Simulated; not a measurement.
```yaml
crystal:
  lattice:
    - [4.33536, 0.00000, 0.00000]
    - [-2.16768, 3.75453, 0.00000]
    - [0.00000, 0.00000, 18.83906]
  atoms:
    - { symbol: In, position: [0.33333, 0.66667, 0.27440] }
    - { symbol: As, position: [0.66667, 0.33333, 0.23887] }
    - { symbol: In, position: [0.11111, 0.88889, 0.49254] }
    - { symbol: As, position: [0.44444, 0.55556, 0.45700] }
```

A point of a scan over the structure, not its minimum; not relaxed (largest force 0.3 eV/Å); PAW files of the earlier set (soft_1).

Level of theory: DFT PBE+D3(BJ), scalar-relativistic, plane waves, PAW.

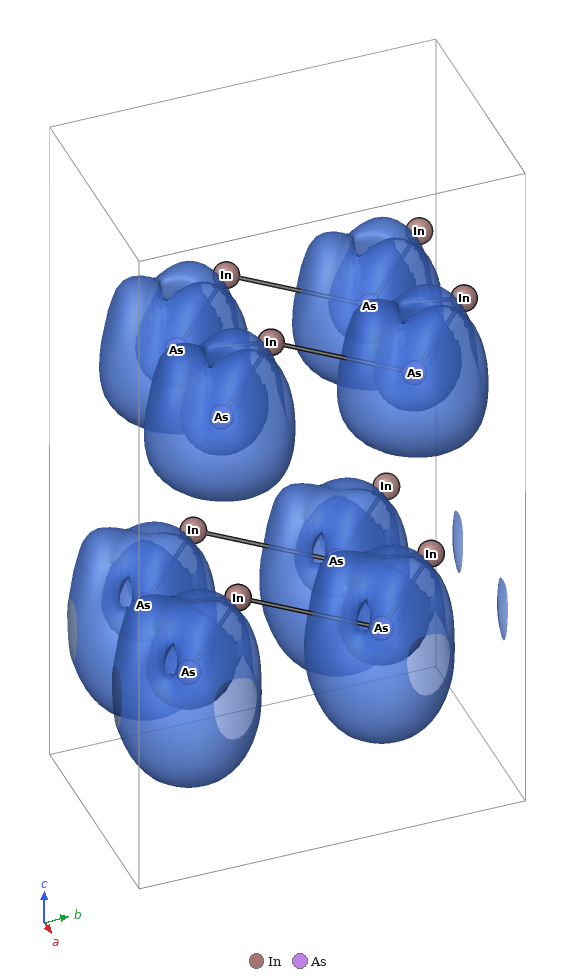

InAs (slab). Isosurface of the electron localisation function at 0.6 (blue), seen slightly off an axis. Only the valence region is drawn (cores and ρ < 0.01 e/Å³ removed). Sticks mark near contacts.

In a PAW calculation such maps are meaningful between the atoms, not at the nuclei.

**Identify the bonds, lone pairs and shells in this picture.**

At this value the surface marks out one region on As in which the atom's valence shell and bonds are merged and one region wrapped around As (its valence shell), counted in one cell of 4 atoms. Counts are for one cell; the picture repeats the cell along the surface.

Values along the shortest contacts:
In–As (2.59 Å): the ELF is about 0.55 at the midpoint.

The PBE+D3(BJ) single point behind this (4 atoms in its input) took 21 s of wall time on one thread of Intel Xeon Platinum 8488C (Sapphire Rapids), with a peak memory of 0.54 GiB. Command: `dft run input.yaml --threads 1 --pin off --max-ram 3072MiB --backend cpu --events-out ev --progress --plain --runs-dir out`. The host was shared with other jobs. The program was a development build.
